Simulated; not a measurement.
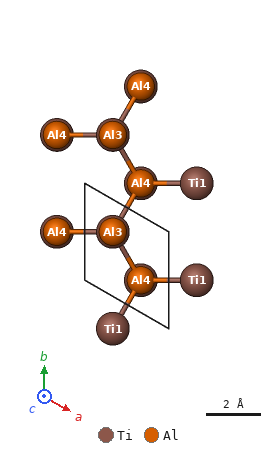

This is the input geometry for a relaxation of solid TiAl (built on the wurtzite_186 type) (coarse preliminary run). A ball-and-stick model of the cell of the calculation, repeated 1 × 2 × 1 with one cell outlined, seen along the c axis.

Case: wurtzite type (P6_3mc, No. 186).

Method: DFT PBE, scalar-relativistic, plane waves, PAW.

Input file:
```yaml
crystal:
  lattice:
    - [3.6502070869, 0.0, 0.0]
    - [-1.8251035434, 3.1611720663, 0.0]
    - [0.0, 0.0, 5.8456807714]
  atoms:
    - { symbol: Ti, position: [0.3333333333, 0.6666666667, 0.0] }
    - { symbol: Ti, position: [0.6666666667, 0.3333333333, 0.5] }
    - { symbol: Al, position: [0.3333333333, 0.6666666667, 0.3821] }
    - { symbol: Al, position: [0.6666666667, 0.3333333333, 0.8821] }
basis:
  ecutwfc: 420
kpoints:
  mp_grid: { grid: [6, 6, 4] }
hamiltonian:
  xc: pbe
scf:
  occupations: { method: gaussian, width: 0.1 }
  lower_state_search: "off"
output:
  forces: true
  stress: true
  eigenvalues: true
relax:
  adjacent_minimum: "off"
  f_tol: 0.04
  max_steps: 70
  cell: { stress_tol: 0.4 }
```

Launched with:
```bash
dft run input.yaml --threads 1 --pin off --max-ram 2560MiB --backend cpu --events-out ev --progress --plain --runs-dir out
```

### What does the optimiser find from here?

The energy falls by 1493 meV per atom in 9 accepted moves (11 points after the start). The largest force component goes from 0.58 to 0.0031 eV/Å. Pressure: 40.28 GPa at the start and −0.03 GPa at the end. The SCF was repeated twice at an unchanged geometry on a basis and grid sized afresh for the cell, which shifted the energy by 67.2 meV per atom at most. The largest moves relative to the cell, 0.30 Å, are those of Ti1, Ti2, Al3 and Al4. Ti1 goes along −c. By element the largest moves are Ti 0.30 Å, Al 0.30 Å. Cell: a = b 3.650 → 4.621 Å (+26.6 %), c 5.846 → 5.176 Å (−11.5 %). Volume +41.9 %. Near-neighbour distances that change, for instance: Ti1–Al3 3.612 → 2.588 Å, Ti1–Al4 2.217 → 2.668 Å, Ti1–Al3 (another image) 2.234 → 2.588 Å. New near contacts form: Ti1–Al3 (3.61 → 2.59 Å), Ti2–Al4 (3.61 → 2.59 Å). Among the angles between lasting bonds that change: Al3–Ti1–Al4 108.1° → 90.0°, Ti1–Al3–Ti2 108.1° → 90.0°, Al4–Ti1–Al4 110.8° → 120.0°. The space group (tolerance 0.01 Å) goes from P6_3mc (No. 186) to P6_3/mmc (No. 194).

Step by step:

```
step  E − E(0), meV/atom  largest force component, eV/Å  pressure, GPa  volume, Å³/atom                      note
   0                0.00                         0.5827          40.28           16.863                          
   1             -460.27                         0.5529          23.67           19.081                          
   2             -748.62                         0.5514          12.95           21.105                          
   3             -967.70                         0.6593           5.43           22.687                          
   4            -1203.02                         0.8028          -0.35           23.495                          
   5            -1360.49                         0.4974          -2.13           23.279                          
   6            -1407.00                         0.0067           0.50           22.343                          
   7            -1407.16                         0.0017          -0.16           22.511                          
   8            -1474.40                         0.0017           3.43           22.511  same geometry, new basis
   9            -1490.64                         0.0598           1.25           23.377                          
  10            -1492.92                         0.0031          -0.02           23.934                          
  11            -1493.22                         0.0031          -0.03           23.934  same geometry, new basis
```

The structure at the end:

```
CELL_PARAMETERS angstrom
4.62127 0.00000 0.00000
-2.31064 4.00214 0.00000
0.00000 0.00000 5.17632
ATOMIC_POSITIONS crystal
Ti 0.33333 0.66667 0.94108
Ti 0.66667 0.33333 0.44108
Al 0.33333 0.66667 0.44102
Al 0.66667 0.33333 0.94102
```

The end point in the same view:

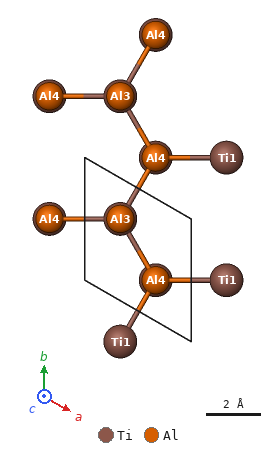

Cost: the PBE cell relaxation behind this (4 atoms in its input) took 19 s of wall time on one thread of Intel Xeon 6975P-C (Granite Rapids), with a peak memory of 0.41 GiB. The host was shared, so the time is rough. The program was a development build.
